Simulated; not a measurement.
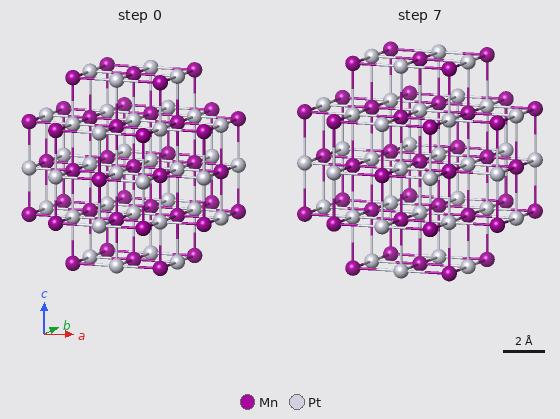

The structure of solid MnPt (a generated structure, set up in Fm-3m) (coarse preliminary run) before (left) and after (right) a relaxation, at one scale.

The picture is a ball-and-stick view of the conventional cell (4 times the calculation's cell), seen slightly off an axis. Lengths and directions refer to the drawn axes.

Method: DFT PBE, scalar-relativistic, plane waves, PAW. Set-up: plane-wave cutoff 420 eV; k-point mesh 6 × 6 × 6; occupations gaussian; smearing width 0.1 eV; collinear spin; cell and atoms relaxed; force threshold 0.04 eV/Å; at most 70 steps.

**Summarise the run.**

The atoms keep their places relative to the cell (all moves are under 0.005 Å). Cell: a = b = c 4.665 → 5.143 Å (+10.2 %). Volume +34.0 %. Near-neighbour distances that change, for instance: Mn–Pt 2.333 → 2.571 Å. The space group stays Fm-3m (No. 225). Over 5 accepted moves (7 points after the start) the energy falls by 1.509 eV per cell of the calculation. All forces vanish by symmetry, so only the cell relaxes. The pressure goes from 72.97 to 0.18 GPa. The SCF was repeated twice at an unchanged geometry on a basis and grid sized afresh for the cell, which shifted the energy by 18.1 meV per cell of the calculation at most.

Cost: the PBE cell relaxation behind this (2 atoms in its input) took 28 s on one thread of Intel Xeon at 2.5 GHz (Skylake/Cascade Lake), with a peak memory of 0.34 GiB. Command: `dft run input.yaml --threads 1 --pin off --max-ram 2560MiB --backend cpu --events-out ev --progress --plain --runs-dir out`. The host was shared with other jobs. The program was a development build.
